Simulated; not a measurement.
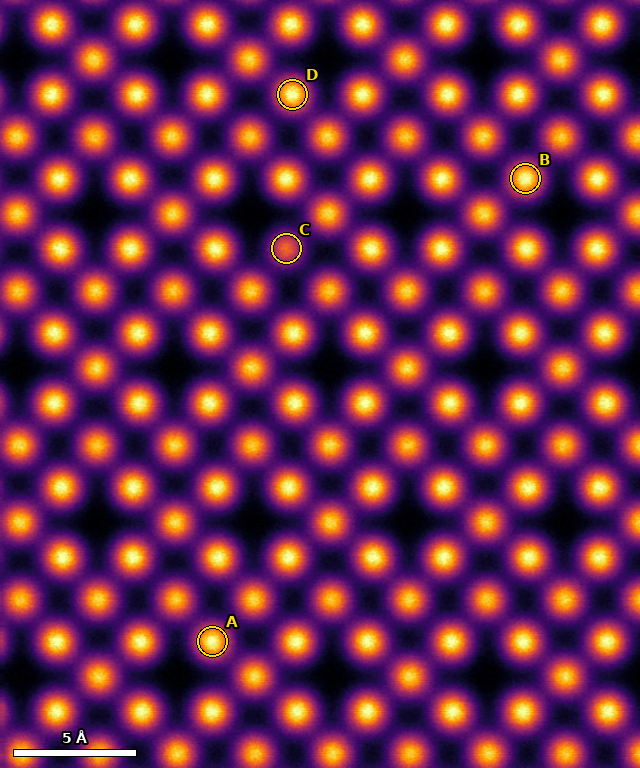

Dark-field STEM-like image of CdIn2Te4 (I-4, No. 82) along [100]. Simulation: incoherent imaging, intensity Z^1.8 per atom, probe width 1.30 Å, thin sample. The probe carries 25 % of its weight in a tail 2.5 times as wide. Shot noise and a slight drift were added.

The sample is 3 repeats (19.2 Å) thick. One point defect was put into the perfect crystal, without relaxing the atoms around it. Brightness is counted from the darkest point of the image. Host structure: coordinates from a relaxation with DFT, PAW plane waves, pbe; the starting structure was generated, so it need not be a known form of this composition.

> Which ringed column holds the defect, and does it scatter more or less than its equals?

C; it scatters less. The column holds 3 atoms (Te) through the sample, and one Te atom is missing, so its peak drops to about 65 % of that of its equals.

Run time: the run behind this (7 atoms in its input) needed 2.2 min (wall time) on 2 threads (processor not recorded). Launch command: `dft run input.yaml --threads 2 --pin off --max-ram 3584MiB --backend cpu --events-out ev --progress --plain --runs-dir out`. The program was a development build.
